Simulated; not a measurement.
System: rocksalt SrO, space group Fm-3m (No. 225), 2 atoms in the primitive cell, relaxed with r2SCAN; unstrained, cubic a = 5.160 Å. The cell is strained biaxially in the (111) plane; the length along [111] is relaxed again with r2SCAN. Points keep the names of the unstrained cell; those that the strain makes unlike carry their directions on the cubic axes x, y, z. Computed with an electronic-structure code: PBE, built-in PAW set, no spin polarisation, no spin-orbit coupling, 8×8×8 k mesh, 420 eV cutoff.

At 0 % the lowest conduction levels at the points plotted lie 3.32 eV (X), 3.93 eV (Γ), 6.54 eV (L [1−1−1]/[1−11]/[11−1]) and 6.54 eV (L [111]) above the valence top at Γ.

**How does each level move from −1 % to +4 %?**

X goes from 3.30 through a maximum of 3.32 eV near 0 % to 3.21 eV, Γ falls by 0.57 eV, L [1−1−1]/[1−11]/[11−1] falls by 0.52 eV and L [111] falls by 0.22 eV. Unstrained, the L points are equivalent. At +4 % the lowest conduction level is 6.08 eV at L [1−1−1]/[1−11]/[11−1] and 6.33 eV at L [111] above the valence top, a splitting of 0.25 eV, or 62 meV for each 1 % of strain on average. The lowest is the one at X, over the whole range, so among these points the gap stays indirect.

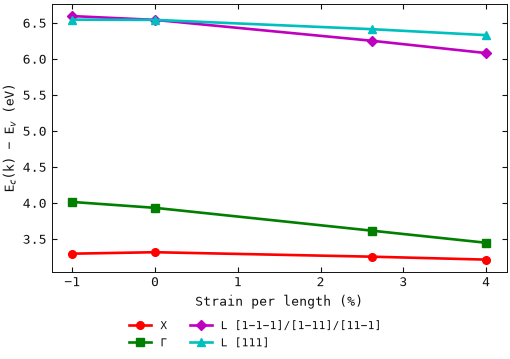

Lowest conduction level at each named k point, counted from the valence-band top at Γ.

| strain | X (eV) | Γ (eV) | L [1−1−1]/[1−11]/[11−1] (eV) | L [111] (eV) |
| --- | --- | --- | --- | --- |
| −1 % | 3.30 | 4.02 | 6.60 | 6.55 |
| 0 % | 3.32 | 3.93 | 6.54 | 6.54 |
| +2.62 % | 3.26 | 3.62 | 6.25 | 6.41 |
| +4 % | 3.21 | 3.45 | 6.08 | 6.33 |

The strain splits the threefold valence top at Γ, and levels count from its highest part. LDA, GGA and most meta-GGA functionals understate gaps.

Time and hardware: 4 timed runs behind this (PBE single point; inputs of 2 atoms) needed 0.4 to 1.1 s of wall time each, on 2 to 4 threads of Intel Xeon at 2.7 GHz (where recorded). Some hosts were shared, so the times are rough. The program was a development build.
